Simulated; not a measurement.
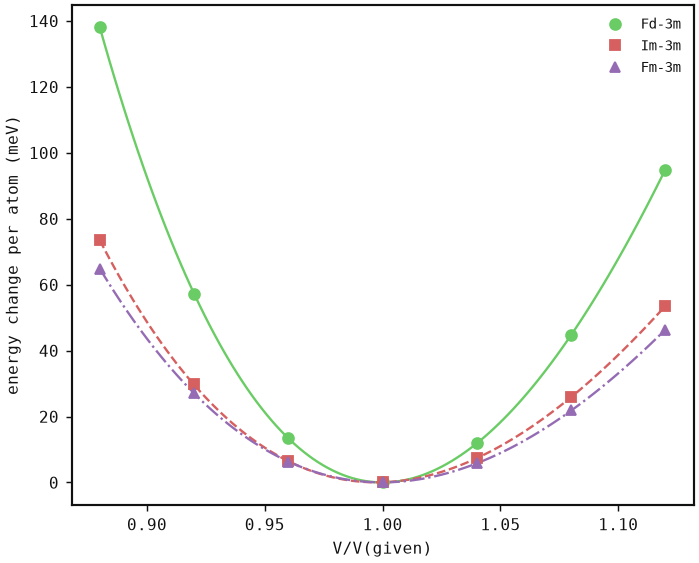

The plot gives the computed energy change per atom against V/V(given), with one curve for each structure, for C. Each energy curve has its own zero, so the curves don't rank the structures.

Computed with an electronic-structure code: plane-wave DFT, scalar-relativistic PAW made under PBE with cores redone for the functional, no dispersion; the given relaxed cell is scaled uniformly, energy at zero smearing counts from the unscaled cell, pressure at the given Fermi-Dirac smearing is positive in compression. Level: PBEsol, no spin polarisation.

| setting | value |
| --- | --- |
| wave cutoff | 420 eV |

Settings that differ: Fd-3m: k mesh 13×13×13, smearing width 0.05 eV; Im-3m: k mesh 21×21×21, smearing width 0.1 eV; Fm-3m: k mesh 20×20×20, smearing width 0.1 eV; V(given) differs: Fd-3m 5.61 Å³/atom, Im-3m 6.44 Å³/atom, Fm-3m 7.00 Å³/atom.

Give the values behind the plot as a table.

Fd-3m:
```tsv
V/V(given)	energy change per atom (meV)
0.88	138
0.92	57
0.96	13
1.00	0
1.04	12
1.08	45
1.12	95
```

Im-3m:
```tsv
V/V(given)	energy change per atom (meV)
0.88	73.42
0.92	29.74
0.96	6.43
1.00	0.00
1.04	7.40
1.08	25.96
1.12	53.52
```

Fm-3m:
```tsv
V/V(given)	energy change per atom (meV)
0.88	64.85
0.92	27.07
0.96	6.35
1.00	0.00
1.04	5.82
1.08	21.83
1.12	46.36
```

Run times: 21 timed runs behind this (PBEsol equation of state) took 0.42 to 1.5 s of wall time each (median 0.55 s), on 2 threads (processor not recorded). The program was a development build.
